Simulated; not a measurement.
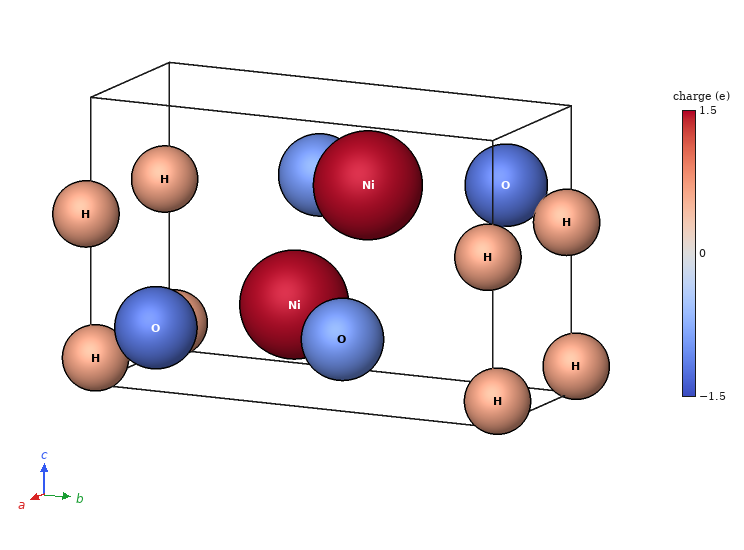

Crystal structure, spheres-only style, seen slightly off an axis. Thin lines show the simulation cell, with boundary atoms drawn in all their periodic places. The atoms of this NiHO$_{2}$ cell are coloured by their Bader charge.

Computational set-up: unnamed code, DFT, PAW plane waves, r2SCAN, a 500 eV plane-wave basis, 6×6×5 k-points, Methfessel-Paxton smearing of 0.017 eV, collinear spins. The state is antiferromagnetic.

Question: What do the colours say about charge transfer?

Answer: Most positive: Ni; most negative: O. Charges: about Ni +1.5 e; H +0.6 e; O -1.2 to -0.9 e.

The model is a generated cell, made by putting these elements into a known structure type (the compound may or may not exist in this form); its atoms and cell weren't optimised. It went into a calculation with the program.

At this level of theory the cell isn't at rest (force components up to 3.2 eV/Å), so its distances can differ from those at equilibrium, the more so the softer the solid, and its magnetic state may change on relaxation.

Timing: the run behind this (8 atoms in its input) took 7 min on one thread (processor not recorded). The program was a development build.
